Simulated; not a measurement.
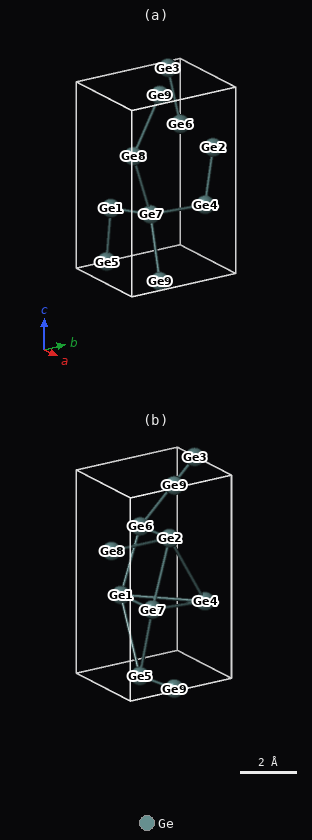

The structure of a crystal of Ge (a generated structure, set up in P3_112) (coarse preliminary run) before (top) and after (bottom) a relaxation, at one scale.

A ball-and-stick model of the cell of the calculation, seen slightly off an axis.

Theory: DFT PBE, scalar-relativistic, plane waves, PAW. (plane-wave cutoff 420 eV; k-point mesh 3 × 3 × 4; occupations gaussian; smearing width 0.1 eV; no spin polarisation; cell and atoms relaxed; force threshold 0.04 eV/Å; at most 70 steps)

Describe what moved and what it gained.

Answer. The largest moves relative to the cell, 1.49 Å, are those of Ge1, Ge2, Ge3, Ge4, Ge5 and Ge6. Ge2 goes roughly along [−1 −2 0]. Cell: a = b 5.788 → 5.636 Å (−2.6 %), c 6.789 → 7.404 Å (+9.1 %). Volume +3.4 %. Among the contacts that change: Ge1–Ge6 4.607 → 2.579 Å, Ge1–Ge5 2.076 → 3.261 Å, Ge7–Ge8 2.460 → 3.360 Å, Ge1–Ge9 3.472 → 2.633 Å. New near contacts form: Ge1–Ge6 (4.61 → 2.58 Å), Ge2–Ge5 (4.61 → 2.58 Å), Ge3–Ge4 (4.61 → 2.58 Å). Bond angles that change, for instance: Ge3–Ge9–Ge5 96.3° → 69.7°, Ge5–Ge3–Ge9 137.2° → 124.7°. The space group stays P3_112 (No. 151). The energy falls by 7.220 eV per cell of the calculation in 14 accepted moves (16 points after the start). The largest force component goes from 5.3 to 0.007 eV/Å. The pressure goes from 22.82 to 0.09 GPa. The line search rejected the trial step at point 13 of the run, counted from 0. At 1 point the geometry stayed and the basis and grid were re-selected for the new cell (energy shift of 4.9 meV per cell of the calculation at most each time).

Run time: the PBE cell relaxation behind this (9 atoms in its input) took 2 min on one thread of Intel Xeon 6975P-C (Granite Rapids), with a peak memory of 0.58 GiB. Command: `dft run input.yaml --threads 1 --pin off --max-ram 2560MiB --backend cpu --events-out ev --progress --plain --runs-dir out`. The host was shared, so the time is rough. The program was a development build.
